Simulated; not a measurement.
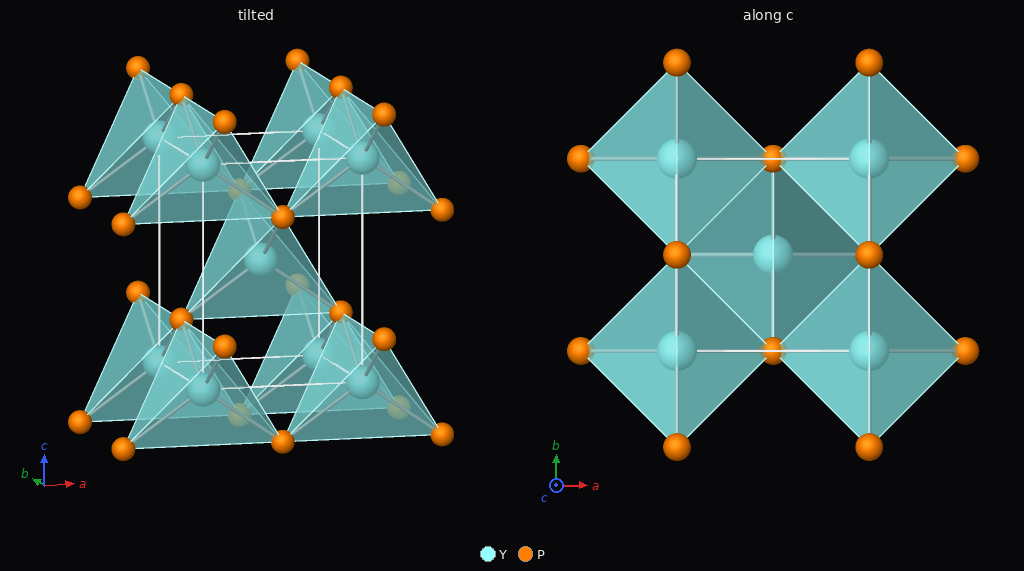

An orthographic polyhedral view of the structure, slightly off an axis and along the c axis. The wireframe shows the conventional unit cell. A few atoms beyond the faces are included.

YP, space group I-4m2 (No. 119), a = 4.448 Å, b = 4.448 Å, c = 6.136 Å, α = 90.00°, β = 90.00°, γ = 90.00°. The cell started as a structure type filled with these elements by a generator (whether the compound takes this form wasn't checked). The cell was then strained or its atoms displaced on purpose. The program was used for an electronic-structure calculation on it.

This one geometry was computed with an electronic-structure code (DFT, plane waves, PAW) at three levels of theory: HSE06, r2SCAN and PBE. It was relaxed with r2SCAN and then strained.

How does the band gap change with the level of theory?

PBE: a gap of 1.55 eV, direct; r2SCAN: a gap of 1.84 eV, direct; HSE06: a gap of 2.27 eV, direct.

Collect the results in a table.

| level | cutoff (eV) | k-mesh of the run's cell | gap (eV) | pressure (GPa) |
| --- | --- | --- | --- | --- |
| HSE06 | 420 | 6×6×6 | 2.27 | 1.3 |
| r2SCAN | 500 | 8×8×8 | 1.84 | 1.5 |
| PBE | 420 | 8×8×8 | 1.55 | 1.4 |

Gaps are taken on the k-mesh, the band path or extra points of each run.

Wall time of the runs with 2 atoms in the input: PBE single point, 1.1 s; r2SCAN single point, 2.1 s; HSE06 single point, 43 s. They ran on 4 threads of Intel Xeon 6975P-C (Granite Rapids). Each time covers all that its run computed. The hosts were shared, and the program was a development build.
